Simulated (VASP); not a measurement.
**Single-point calculation, with input and output: PtS₂ (part 1 of 2)**

The run: single-point calculation of PtS₂ (C2/m, 3 atoms in the cell). Method and program: Kohn-Sham DFT of a periodic cell, LDA, DFT+U, VASP PAW LDA potentials, recommended, no spin polarisation (VASP 6.6.1).

The structure was built on a prototype by a generator; it need not be a known phase.

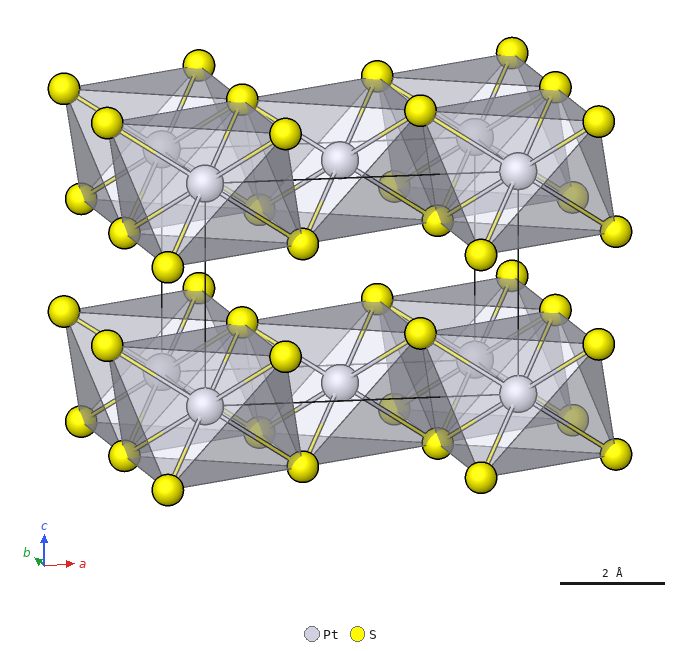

Figure 1. The input geometry (polyhedral view of the cell 2 times as large as that of the calculation, set on its symmetry axes, seen slightly off an axis; polyhedra are completed across the faces of the cell).

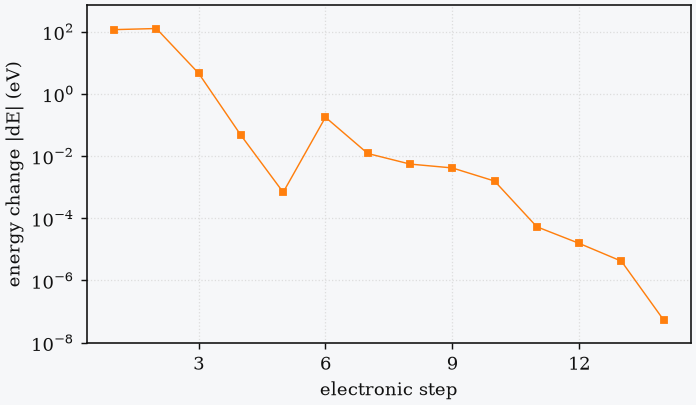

Figure 2. Convergence of the self-consistent field: energy change |dE| against the electronic step. It takes 14 electronic steps. The density is held fixed in the first few steps, and dE rises again when its update begins.

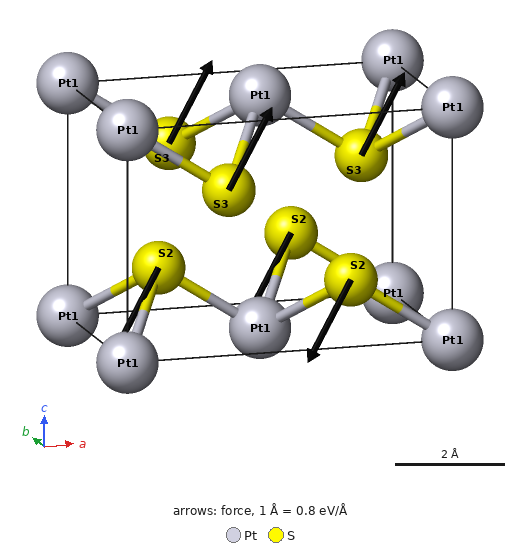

Figure 3. Forces on the atoms as black arrows (ball-and-stick view of the cell 2 times as large as that of the calculation, set on its symmetry axes, seen slightly off an axis; atoms are numbered from 1 in the order of the input). The largest act on S2, S3 (1.39 eV/Å). The geometry is not a stationary point of this energy.

These pictures come from the run below.

INCAR
```
PREC = Accurate ; ENCUT = 520
EDIFF = 1E-6 ; ISMEAR = 0
SIGMA = 0.05 ; LREAL = F
LASPH = T ; NELM = 80
ALGO = Normal ; ISIF = 2
LWAVE = F ; LCHARG = T
LMAXMIX = 4 ; LDAU = T
LDAUTYPE = 2 ; LDAUL = 2 -1
LDAUU = 5 0 ; LDAUJ = 0 0
LDAUPRINT = 1 ; LELF = T
LVHAR = T
```

KPOINTS
```
Automatic mesh
0
Gamma
  6 6 4
```

POSCAR
```
PtS2
1.0
    3.1165126000     -1.9104842100      0.0000000000
    3.1165126000      1.9104842100      0.0000000000
   -0.0030682400      0.0000000000      4.3949362900
Pt S
1 2
Direct
    0.0000000000      0.0000000000      0.0000000000
    0.6879000000      0.6879000000      0.2889000000
    0.3121000000      0.3121000000      0.7111000000
```

Launch command:
```bash
cat potpaw_LDA.64/Pt/POTCAR potpaw_LDA.64/S/POTCAR > POTCAR
mpirun -np 1 vasp_std > vasp.out
```

OSZICAR
```
N       E                     dE             d eps       ncg     rms          rms(c)
DAV:   1     0.115040076560E+03    0.11504E+03   -0.10850E+04  1466   0.132E+03
DAV:   2    -0.986075407130E+01   -0.12490E+03   -0.12201E+03  1837   0.244E+02
DAV:   3    -0.144097303818E+02   -0.45490E+01   -0.45146E+01  1746   0.510E+01
DAV:   4    -0.144560299704E+02   -0.46300E-01   -0.46287E-01  1816   0.576E+00
DAV:   5    -0.144567082585E+02   -0.67829E-03   -0.67828E-03  1802   0.661E-01    0.185E+01
DAV:   6    -0.142811365357E+02    0.17557E+00   -0.21062E+00  1466   0.149E+01    0.964E+00
DAV:   7    -0.142691425245E+02    0.11994E-01   -0.60970E-01  1445   0.821E+00    0.440E+00
DAV:   8    -0.142636642519E+02    0.54783E-02   -0.13353E-01  1683   0.418E+00    0.624E-01
DAV:   9    -0.142677833152E+02   -0.41191E-02   -0.20220E-02  1662   0.124E+00    0.379E-01
DAV:  10    -0.142693420130E+02   -0.15587E-02   -0.31250E-03  1795   0.510E-01    0.210E-01
DAV:  11    -0.142693947944E+02   -0.52781E-04   -0.27244E-04  1648   0.159E-01    0.766E-02
DAV:  12    -0.142694102913E+02   -0.15497E-04   -0.86678E-05  1613   0.802E-02    0.263E-02
DAV:  13    -0.142694144386E+02   -0.41473E-05   -0.15250E-05  1676   0.349E-02    0.628E-03
DAV:  14    -0.142694143855E+02    0.53149E-07   -0.85223E-07   789   0.930E-03
   1 F= -.14269414E+02 E0= -.14268586E+02  d E =-.165629E-02
```

Parts of OUTCAR
```
PREC = Accurate
   ENCUT = 520
   EDIFF = 1E-6
   ISMEAR = 0
   LREAL = F
   LASPH = T
   NELM = 80
   ISIF = 2

 ion  position               nearest neighbor table
   1  0.000  0.000  0.000-   2 2.32   3 2.32   2 2.58   2 2.58   3 2.58   3 2.58
   2  0.688  0.688  0.289-   1 2.32   1 2.58   1 2.58   3 2.77   3 2.77
   3  0.312  0.312  0.711-   1 2.32   1 2.58   1 2.58   2 2.77   2 2.77

  LATTYP: Found a base centered monoclinic cell.
 ALAT       =     6.2330252000
 B/A-ratio  =     0.6130198896
 C/A-ratio  =     0.7051050204
 COS(beta)  =    -0.0006981305

  Lattice vectors:

 A1 = (   3.1165126000,  -1.9104842100,   0.0000000000)
 A2 = (   3.1165126000,   1.9104842100,   0.0000000000)
 A3 = (  -0.0030682400,   0.0000000000,   4.3949362900)

Analysis of symmetry for initial positions (statically):
=====================================================================
 Subroutine PRICEL returns:
 Original cell was already a primitive cell.

 Routine SETGRP: Setting up the symmetry group for a
 base centered monoclinic supercell.

 Subroutine GETGRP returns: Found  4 space group operations
 (whereof  4 operations were pure point group operations)
 out of a pool of  4 trial point group operations.

The static configuration has the point symmetry C_2h.

Analysis of symmetry for dynamics (positions and initial velocities):
=====================================================================
 Subroutine PRICEL returns:
 Original cell was already a primitive cell.

 Routine SETGRP: Setting up the symmetry group for a
 base centered monoclinic supercell.

 Subroutine GETGRP returns: Found  4 space group operations
 (whereof  4 operations were pure point group operations)
 out of a pool of  4 trial point group operations.

The dynamic configuration has the point symmetry C_2h.

 Subroutine INISYM returns: Found  4 space group operations
 (whereof  4 operations are pure point group operations),
 and found     1 'primitive' translations

----------------------------------------------------------------------------------------

                                     Primitive cell

  volume of cell :      52.3353

  direct lattice vectors                    reciprocal lattice vectors
     3.116512600 -1.910484210  0.000000000     0.160435738 -0.261713757  0.000112005
     3.116512600  1.910484210  0.000000000     0.160435738  0.261713757  0.000112005
    -0.003068240  0.000000000  4.394936290     0.000000000  0.000000000  0.227534584

  length of vectors
     3.655489119  3.655489119  4.394937361     0.306975128  0.306975128  0.227534584

  position of ions in fractional coordinates (direct lattice)
     0.000000000  0.000000000  0.000000000
     0.687900000  0.687900000  0.288900000
     0.312100000  0.312100000  0.711100000

  ion indices of the primitive-cell ions
   primitive index   ion index
                 1           1
                 2           2
                 3           3

----------------------------------------------------------------------------------------

 KPOINTS: Automatic mesh

Automatic generation of k-mesh.
 Grid dimensions read from file:
 generate k-points for:    6    6    4

 Generating k-lattice:

  Cartesian coordinates                     Fractional coordinates (reciprocal lattice)
     0.026739290 -0.043618959  0.000018668     0.166666667  0.000000000  0.000000000
     0.026739290  0.043618959  0.000018668     0.000000000  0.166666667  0.000000000
     0.000000000  0.000000000  0.056883646     0.000000000  0.000000000  0.250000000

  Length of vectors
     0.051162521  0.051162521  0.056883646

  Shift w.r.t. Gamma in fractional coordinates (k-lattice)
     0.000000000  0.000000000  0.000000000

 Subroutine IBZKPT returns following result:
 ===========================================

 Found     47 irreducible k-points:

 Following reciprocal coordinates:
            Coordinates               Weight
  0.000000  0.000000  0.000000      1.000000
  0.166667  0.000000  0.000000      4.000000
  0.333333 -0.000000 -0.000000      4.000000
  0.500000  0.000000  0.000000      2.000000
  0.166667  0.166667  0.000000      2.000000
  0.333333  0.166667  0.000000      4.000000
  0.500000  0.166667 -0.000000      4.000000
 -0.333333  0.166667  0.000000      4.000000
 -0.166667  0.166667  0.000000      2.000000
  0.333333  0.333333 -0.000000      2.000000
  0.500000  0.333333  0.000000      4.000000
 -0.333333  0.333333  0.000000      2.000000
  0.500000  0.500000  0.000000      1.000000
  0.000000  0.000000  0.250000      2.000000
  0.166667  0.000000  0.250000      4.000000
  0.333333 -0.000000  0.250000      4.000000
  0.500000  0.000000  0.250000      4.000000
 -0.333333  0.000000  0.250000      4.000000
 -0.166667  0.000000  0.250000      4.000000
  0.166667  0.166667  0.250000      2.000000
  0.333333  0.166667  0.250000      4.000000
  0.500000  0.166667  0.250000      4.000000
 -0.333333  0.166667  0.250000      4.000000
 -0.166667  0.166667  0.250000      4.000000
 [... further k-points ...]
   k-points           NKPTS =     47   k-points in BZ     NKDIM =     47   number of bands    NBANDS=     15
   number of dos      NEDOS =    301   number of ions     NIONS =      3
   total plane-waves  NPLWV =  28224
   dimension x,y,z NGX =    28 NGY =   28 NGZ =   36
   dimension x,y,z NGXF=    56 NGYF=   56 NGZF=   72
   ions per type =               1   2
   NGX,Y,Z   is equivalent  to a cutoff of  12.73, 12.73, 13.62 a.u.
   NGXF,Y,Z  is equivalent  to a cutoff of  25.47, 25.47, 27.24 a.u.
 SYSTEM =  unknown system
   PREC   = accura    normal or accurate (medium, high low for compatibility)
   ISTART =      0    job   : 0-new  1-cont  2-samecut
   ICHARG =      2    charge: 1-file 2-atom 10-const
   ISPIN  =      1    spin polarized calculation?
   LNONCOLLINEAR =      F non collinear calculations
   LSORBIT =      F    spin-orbit coupling
   LASPH  =      T    aspherical Exc in radial PAW
   ENCUT  =  520.0 eV  38.22 Ry    6.18 a.u.   6.80  6.80  8.17*2*pi/ulx,y,z
   NELM   =     80;   NELMIN=  2; NELMDL= -5     # of ELM steps
   EDIFF  = 0.1E-05   stopping-criterion for ELM
   LREAL  =      F    real-space projection
   EDIFFG = 0.1E-04   stopping-criterion for IOM
   NSW    =      0    number of steps for IOM
   IBRION =     -1    ionic relax: 0-MD 1-quasi-New 2-CG
   NFREE  =      0    steps in history (QN), initial steepest desc. (CG)
   ISIF   =      2    stress and relaxation
   ISYM   =      2    0-nonsym 1-usesym 2-fastsym
   POTIM  = 0.5000    time-step for ionic-motion
   TEBEG  =    0.0;   TEEND  =   0.0 temperature during run
   PSTRESS=    0.0 pullay stress
   NELECT =      22.0000    total number of electrons
   NUPDOWN=      -1.0000    fix difference up-down
   EMIN   =  10.00;   EMAX   =-10.00  energy-range for DOS
   EFERMI =   0.00;   METHOD = LEGACY
   ISMEAR =     0;   SIGMA  =   0.05  broadening in eV -4-tet -1-fermi 0-gaus
   EFERMI_NEDOS =   21; number of points for ismear=-14 and -15
   IALGO  =     38    algorithm
   IMIX   =      4    mixing-type and parameters
     AMIX     =   0.40;   BMIX     =  1.00
     AMIX_MAG =   1.60;   BMIX_MAG =  1.00
  volume/ion in A,a.u.               =      17.45       117.73
  Fermi-wavevector in a.u.,A,eV,Ry     =   1.226358  2.317481 20.462550  1.503955
  Thomas-Fermi vector in A             =   2.361362
   LORBIT       =      0    0 simple, 1 ext, 2 COOP (PROOUT), +10 PAW based schemes
 LDA+U is selected, type is set to LDAUTYPE =  2
   angular momentum for each species LDAUL =     2   -1
   U (eV)           for each species LDAUU =   5.0  0.0
   J (eV)           for each species LDAUJ =   0.0  0.0
```
